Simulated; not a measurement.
The compound is GeSe (space group Fm-3m, No. 225), taken as the input geometry of an electronic-structure calculation (not necessarily at equilibrium); the starting structure was generated, so it need not be a known form of this composition.

```cif
data_structure
_symmetry_space_group_name_H-M 'P 1'
_symmetry_Int_Tables_number 1
_cell_length_a 5.6218
_cell_length_b 5.6218
_cell_length_c 5.6218
_cell_angle_alpha 90.000
_cell_angle_beta 90.000
_cell_angle_gamma 90.000
_cell_volume 177.67
loop_
_atom_site_label
_atom_site_type_symbol
_atom_site_fract_x
_atom_site_fract_y
_atom_site_fract_z
_atom_site_occupancy
Ge1 Ge 0.00000 0.00000 0.00000 1
Se1 Se 0.50000 0.00000 0.00000 1
Ge2 Ge 0.00000 0.50000 0.50000 1
Se2 Se 0.50000 0.50000 0.50000 1
Ge3 Ge 0.50000 0.00000 0.50000 1
Se3 Se 0.00000 0.00000 0.50000 1
Ge4 Ge 0.50000 0.50000 0.00000 1
Se4 Se 0.00000 0.50000 0.00000 1
```

Describe the stacking along [111], with columns A (0, 0), B (1/3, 2/3), C (2/3, 1/3) of the hexagonal mesh spanned by (a − b)/2 and (b − c)/2.

Ge(A) – Se(C) – Ge(B) – Se(A) – Ge(C) – Se(B) (six layers in 9.74 Å).

Se layers alone: CAB, the cubic close-packed type.

Ge: three octahedral sites, counted in one hexagonal cell.

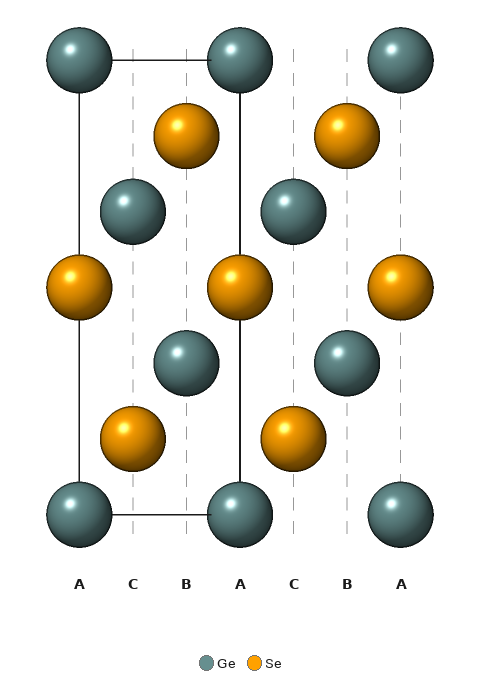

Projection along an edge of the hexagonal mesh, stacking direction [111] upwards. The dashed lines mark the three columns A (0, 0), B (1/3, 2/3) and C (2/3, 1/3). The box is the hexagonal cell of the face-centred cubic lattice. The sequence starts with the first layer at or above the cell's origin.

The HSE06 single point behind this (2 atoms in its input) needed 10 s of wall time on 4 threads of Arm Neoverse N1, with a peak memory of 0.72 GiB. Command: `dft run input.yaml --threads 4 --pin off --max-ram 3686MiB --backend cpu --events-out ev --progress --plain --runs-dir out`. The host was shared, and the program was a development build.
